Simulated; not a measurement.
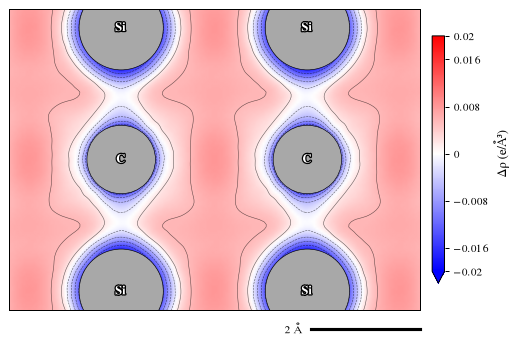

SiC. Difference of the valence pseudo-densities of two functionals at the same geometry, on the (101̄) plane of the calculation cell: one of BLYP and RPBE less the other.

Space group Fm-3m; a generated structure, not necessarily the stable one.

Both computed with an electronic-structure code (plane waves, PAW), on the same k-point mesh. Grey discs cover the atomic cores.

```
Si C
1.0
     0.00000    2.41751    2.41751
     2.41751    0.00000    2.41751
     2.41751    2.41751    0.00000
Si C
1 1
Direct
  0.00000 0.00000 0.00000
  0.50000 0.50000 0.50000
```

### Which was subtracted from which, and what does the map show?

It is RPBE less BLYP. Against BLYP, RPBE gives less density around Si (−0.006 e/Å³ on average at 0.9 Å from the nucleus) and more density in the space between the atoms (+0.006 e/Å³ on average).

Wall times with 2 atoms in the input: RPBE band structure, 0.88 s; BLYP band structure, 0.95 s. They ran on 2 threads of Arm Neoverse V2. This isn't a like-for-like benchmark. The hosts were shared with other jobs. The program was a development build.
